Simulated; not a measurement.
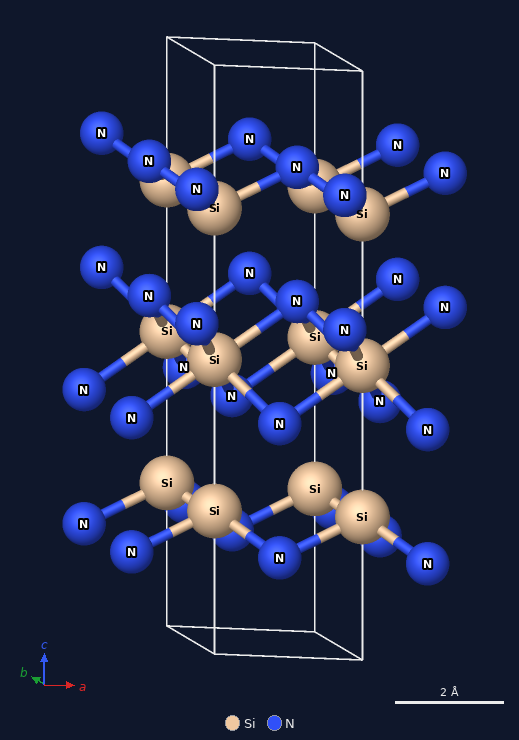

View slightly off an axis, drawn as a ball-and-stick model. The edges of the simulation cell are marked. Some atoms of the next cells are drawn as well.

```
CELL_PARAMETERS angstrom
2.80624 0.00000 0.00000
-1.40312 2.43028 0.00000
0.00000 0.00000 11.15815
ATOMIC_POSITIONS crystal
Si 0.00000 0.00000 0.24289
Si 0.00000 0.00000 0.75711
Si 0.00000 0.00000 0.50000
N 0.33333 0.66667 0.41054
N 0.66667 0.33333 0.58946
N 0.66667 0.33333 0.81736
N 0.33333 0.66667 0.18264
```

Run with an electronic-structure code, DFT PBE, scalar-relativistic, plane waves, PAW and these settings: a basis cut at 420 eV, k-grid 12×12×4, Gaussian smearing of 0.02 eV, no spin polarisation.

> Give the Bader charge of each element.

Si +2.80 to +3.07 e; N -2.26 to -2.08 e.

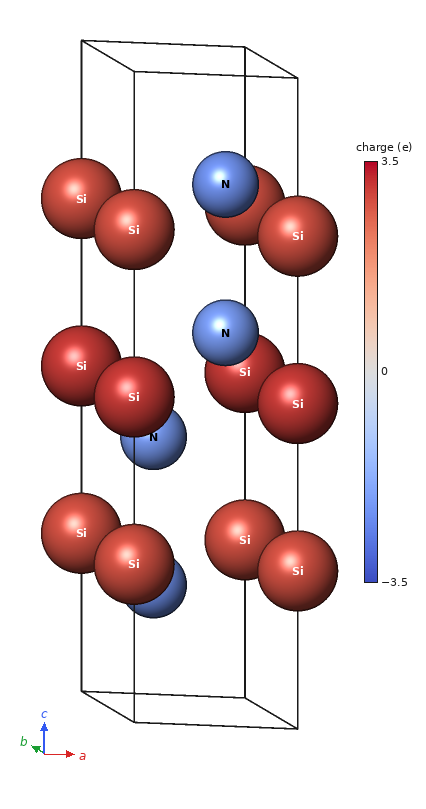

The atoms coloured by those charges.

Origin of the cell: a structure type filled with these elements by a generator (whether the compound takes this form wasn't checked). Earlier steps of the study, as a rule a relaxation of our own, may have changed the cell and positions, so they can lie some per cent off the listed ones. A calculation with the program used it as input.

Run time: the PBE single point behind this (7 atoms in its input) took 2.1 min of wall time on one thread of Intel Xeon Platinum 8375C (Ice Lake), with a peak memory of 0.54 GiB. Launch command: `dft run input.yaml --threads 1 --pin off --max-ram 2560MiB --backend cpu --events-out ev --progress --plain --runs-dir out`. The host was shared with other jobs. The program was a development build.
